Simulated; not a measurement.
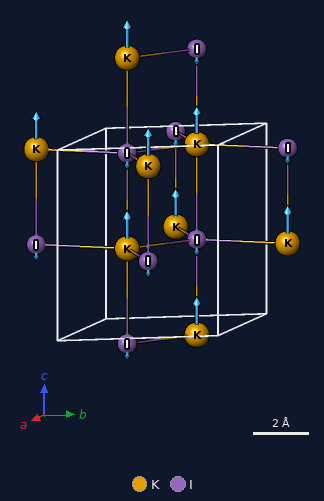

Phonons of solid KI (a generated structure), space group P6₃/mmc (No. 194), at the zone centre. The optical levels lie at 31 (×2), 48, 92, 94 (×2), 95 (×2), 100 cm⁻¹. One mode is drawn. The blue arrows give the relative displacements of the atoms. The picture is a ball-and-stick view of the cell of the calculation, seen slightly off an axis.

All numbers below come from an electronic-structure code, DFT PBE, scalar-relativistic, plane waves, PAW. Set-up: plane-wave cutoff 420 eV; k-point mesh 6 × 6 × 4; occupations fixed; no spin polarisation.

Frequencies are those without the non-analytic (LO–TO) term.

To which level does it belong?

Answer. The level at 92 cm⁻¹. This is the A₂u mode, optical level 3 of 6, counted from below, infrared-active by symmetry. The K sublattice moves against the I sublattice, along c; it stretches the I–K bonds (3.56 Å); the kinetic energy is shared as K 76 %, I 24 %. Its infrared intensity is 2.2 (D/Å)²/amu.

Timing: the PBE phonon run behind this took 3.1 min on one thread of Intel Xeon 6975P-C (Granite Rapids), with a peak memory of 1.7 GiB. The host was shared, so the time is rough. The program was a development build.
